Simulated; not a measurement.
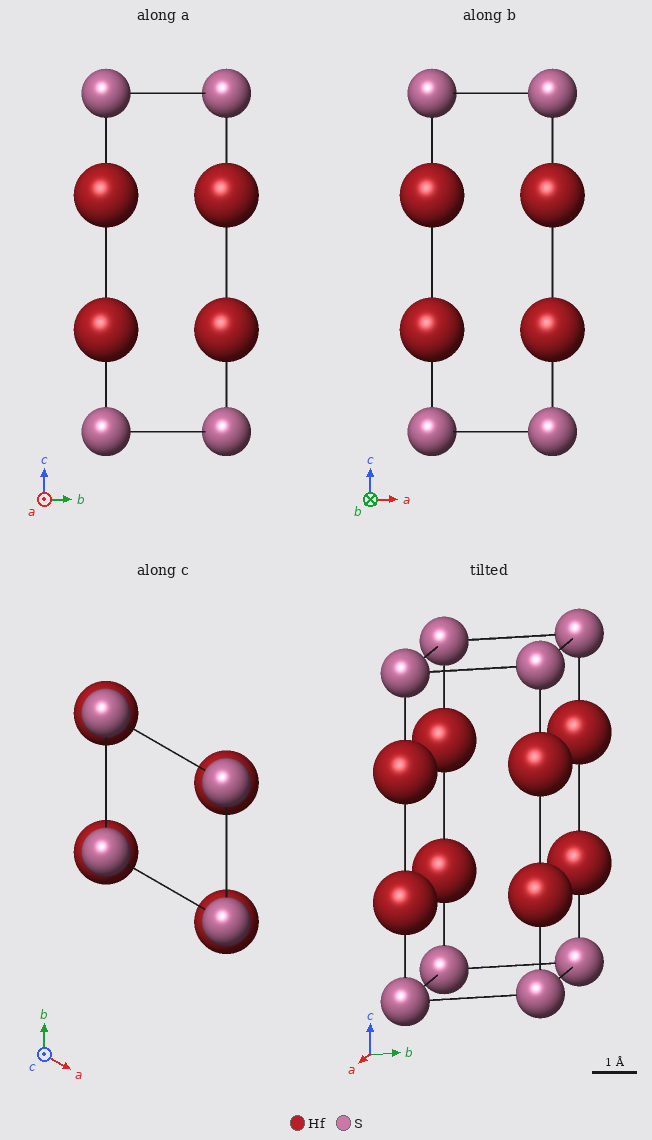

View along the a axis, along the b axis, along the c axis and slightly off an axis, drawn as a spheres-only model. The edges of the conventional unit cell are marked.

Lattice parameters: a = 3.202 Å, b = 3.202 Å, c = 7.790 Å, α = 90.00°, β = 90.00°, γ = 120.00°.

Q: Record the structure as a table of Wyckoff sites, with free fractional coordinates to two decimals.

A: Space group P6/mmm (No. 191).
| atom | site | x | y | z |
| --- | --- | --- | --- | --- |
| Hf | 2e | 0.00 | 0.00 | 0.30 |
| S | 1a | 0.00 | 0.00 | 0.00 |

Origin of the cell: a random cell made by a generator, so it need not be a real form of the compound. Earlier steps of the study may have refined or changed the cell and positions. A calculation with the program used it as input.

Cost: the PBE single point behind this (3 atoms in its input) needed 65 s on one thread of Intel Xeon Platinum 8259CL (Skylake/Cascade Lake), with a peak memory of 0.72 GiB. The host was shared, and the program was a development build.
